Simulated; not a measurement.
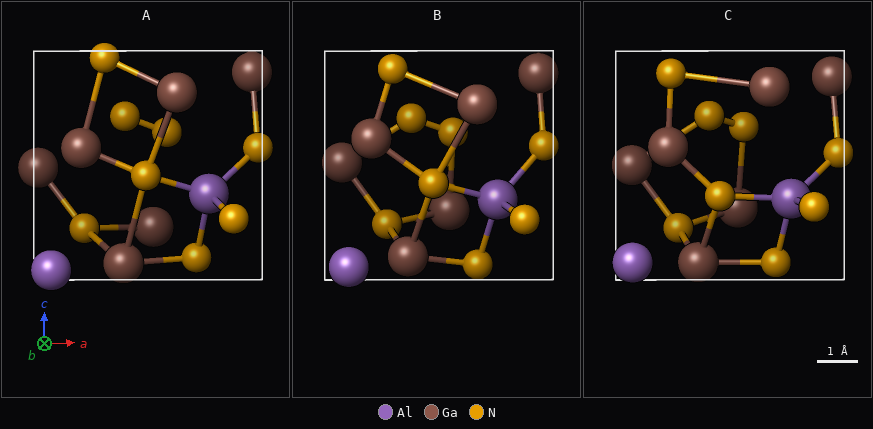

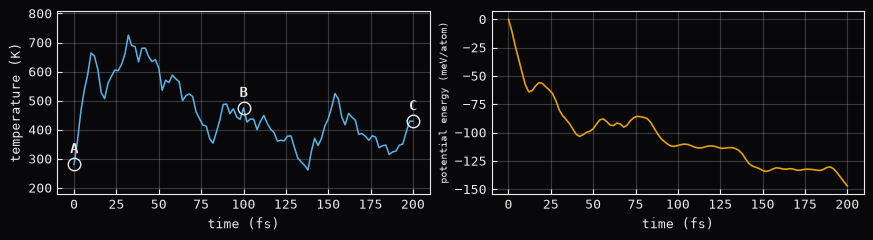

Molecular dynamics of an amorphous cell of composition AlGa$_{3}$N$_{4}$ (16 atoms in the cell), 200 fs long. It starts from the last geometry of an earlier run, with fresh velocities. Frames (A at 0 fs, B at 100 fs, C at 200 fs) and the history of the run. A ball-and-stick model of the simulation cell, seen along the b axis. Bonds to atoms that aren't drawn are left out.

These are results of DFT PBEsol, scalar-relativistic, plane waves, PAW, not measurements. Set-up: plane-wave cutoff 420 eV; k-point mesh 1 × 1 × 1; Fermi-Dirac smearing 0.05 eV; volume 1.12 times that of the reference cell; set temperature 300 K; time step 2 fs.

Input file:
```yaml
crystal:
  lattice:
    - [5.844282, 0.029519, 0.007246]
    - [0.029519, 5.832817, 0.12971]
    - [0.007246, 0.12971, 5.862171]
  atoms:
    - { symbol: Al, position: [0.7669146523, 0.3579831674, 0.3758999544] }
    - { symbol: Al, position: [0.0759479204, 0.0094394135, 0.0430709489] }
    - { symbol: Ga, position: [0.2077216643, 0.2616631219, 0.5766210874] }
    - { symbol: Ga, position: [0.5239063421, 0.9402182276, 0.2315237427] }
    - { symbol: Ga, position: [0.0194968115, 0.8067968438, 0.4907998193] }
    - { symbol: Ga, position: [0.6266856007, 0.0912166566, 0.8185779786] }
    - { symbol: Ga, position: [0.3924574683, 0.4638721088, 0.0726332649] }
    - { symbol: Ga, position: [0.9555636954, 0.5534330265, 0.9064115417] }
    - { symbol: "N", position: [0.3993032204, 0.6663415898, 0.7146961068] }
    - { symbol: "N", position: [0.2212343589, 0.7595829569, 0.2261755721] }
    - { symbol: "N", position: [0.8757239157, 0.0469710506, 0.2664619018] }
    - { symbol: "N", position: [0.3099585615, 0.1702038196, 0.9704105886] }
    - { symbol: "N", position: [0.4908235592, 0.2573320562, 0.4558613139] }
    - { symbol: "N", position: [0.5831702502, 0.7257458192, 0.6447420038] }
    - { symbol: "N", position: [0.9818182668, 0.4718944022, 0.5762729624] }
    - { symbol: "N", position: [0.7124565741, 0.5414695889, 0.0969973624] }
  symmetry: { detect: false }
basis:
  ecutwfc: 420
  xc_grid: 1
kpoints:
  mp_grid: { grid: [1, 1, 1], shift: [0.0, 0.0, 0.0] }
hamiltonian:
  xc: pbesol
scf:
  occupations: { method: fermi_dirac, width: 0.05 }
  lower_state_search: "off"
  convergence: { dr2_threshold: 1.0e-05 }
output:
  forces: true
  stress: true
md:
  timestep: 2.0
  n_steps: 100
  ensemble: nvt_langevin
  friction: 0.015
  temperature: 300.0
  initial_velocities: maxwell_boltzmann
  seed: 87144
```

Run as
```bash
dft run input.yaml --threads 2 --pin off --max-ram 5120MiB --backend cpu --events-out ev --progress --plain --runs-dir out
```

What happens in this trajectory?

Answer. The mean temperature in the second half is 387 K (standard deviation 56 K). The potential energy still changes at the end, so equilibrium isn't shown. The potential energy in the second half lies on average 125 meV per atom below the first frame. The first frame is far from relaxed (forces up to 3.6 eV/Å), so much of the motion is the structure settling. The mean pressure there is −2.0 GPa. Root-mean-square distances from the starting positions over the second half, with the common drift of all atoms taken out: Ga 0.35 Å, N 0.32 Å, Al 0.22 Å. Against the typical shortest distance between atoms in the first frame, about 1.8 Å these are large excursions, but over 200 fs one can't yet tell strong vibration from the start of diffusion.

Limits of the set-up: the periodic images lie only 5.8 Å apart, so the values are limited by the cell's size.

The run took 48 s on 2 threads of AMD EPYC 7R13 Processor (Zen 3), with other jobs on the host, peak memory 0.41 GiB.
